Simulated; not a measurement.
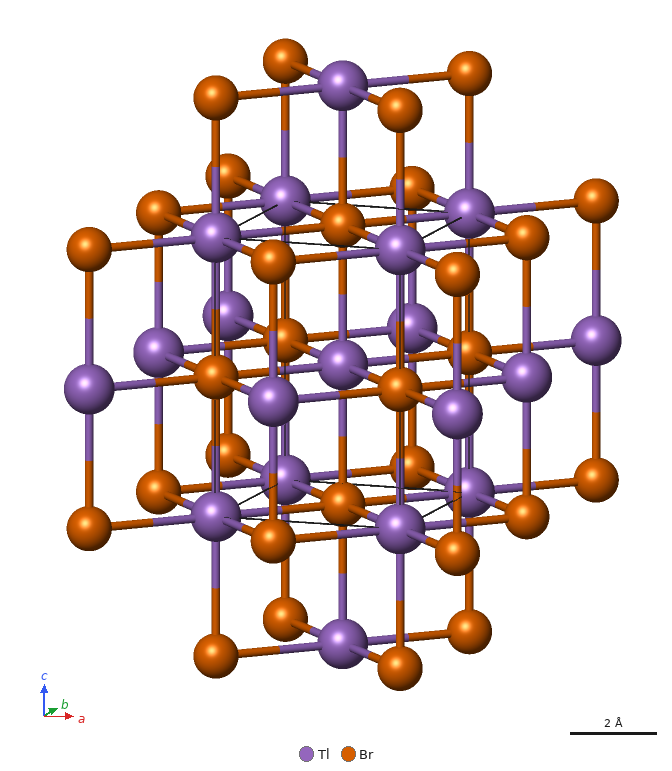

We look at a ball-and-stick model of the crystal slightly off an axis. Lines trace the edges of the conventional unit cell. The bonded neighbours beyond the faces are included.

TlBr, space group Immm (No. 71), a = 4.596 Å, b = 4.853 Å, c = 6.681 Å, α = 90.00°, β = 90.00°, γ = 90.00°. The initial geometry was a structure type filled with these elements by a generator (whether the compound takes this form wasn't checked). The cell was then strained or its atoms displaced on purpose. The program was used for an electronic-structure calculation on it.

This one geometry was computed with an electronic-structure code (DFT, plane waves, PAW) at three levels of theory: HSE06, PBE and r2SCAN. It was relaxed with r2SCAN and then strained.

### How does the band gap change with the level of theory?

PBE: a gap of 2.06 eV, indirect; r2SCAN: a gap of 2.38 eV, indirect; HSE06: a gap of 2.74 eV, indirect.

### Collect the results in a table.

| level | cutoff (eV) | k-mesh of the run's cell | gap (eV) | pressure (GPa) |
| --- | --- | --- | --- | --- |
| HSE06 | 420 | 4×4×4 | 2.74 | 0.6 |
| PBE | 420 | 6×6×6 | 2.06 | 0.7 |
| r2SCAN | 500 | 6×6×6 | 2.38 | 0.0 |

Gaps are taken on the k-mesh, the band path or extra points of each run.

Wall time of the runs with 2 atoms in the input: PBE single point, 5 s; r2SCAN single point, 7.6 s; HSE06 single point, 1.8 min. They ran on 4 threads (processor not recorded). Launch command: `dft run input.yaml --threads 4 --pin off --max-ram 3686MiB --backend cpu --events-out ev --progress --plain --runs-dir out`. Each time covers all that its run computed. The program was a development build.
